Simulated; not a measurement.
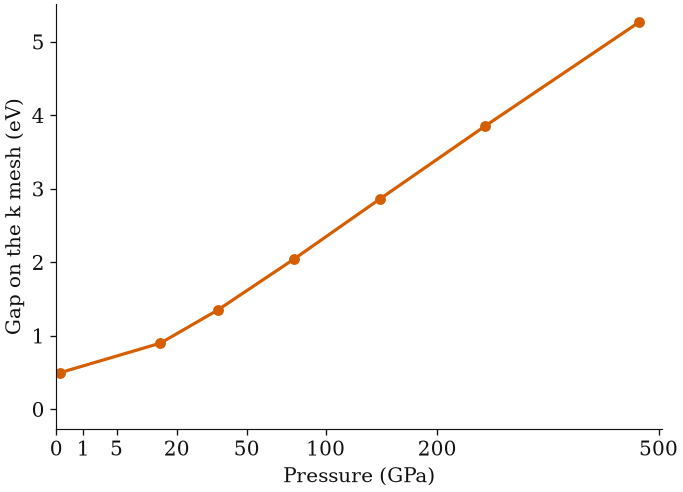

Smallest gap on the k mesh (the pressure axis goes as the square root).

System: rocksalt GaN, space group Fm-3m, 2 atoms in the primitive cell; at the first point, cubic a = 4.269 Å, relaxed at zero pressure beforehand. The cell is squeezed uniformly and kept in this structure, whether or not it stays the stable one. Computed with an electronic-structure code: PBE, all-electron LAPW, no spin polarisation, no spin-orbit coupling, 15×15×15 k mesh.

Q: How does the gap change along the series?

A: The gap grows from 0.50 eV at 0 GPa to 5.27 eV at 469 GPa.

| pressure | gap (eV) | V/V0 |
| --- | --- | --- |
| 0 GPa | 0.50 | 1.00 |
| 15 GPa | 0.90 | 0.94 |
| 36 GPa | 1.35 | 0.88 |
| 78 GPa | 2.04 | 0.80 |
| 144 GPa | 2.86 | 0.72 |
| 253 GPa | 3.85 | 0.64 |
| 469 GPa | 5.27 | 0.55 |

LDA, GGA and most meta-GGA functionals understate gaps. The usual form of GaN is wurtzite. A mesh with an odd division misses points of the zone boundary, where band edges can lie.

Timing: 7 timed runs behind this (inputs of 2 atoms) took 19 to 25 s of wall time each (median 20 s), on one thread of Arm Neoverse V1. The hosts were shared, so the times are rough. The program was a development build.
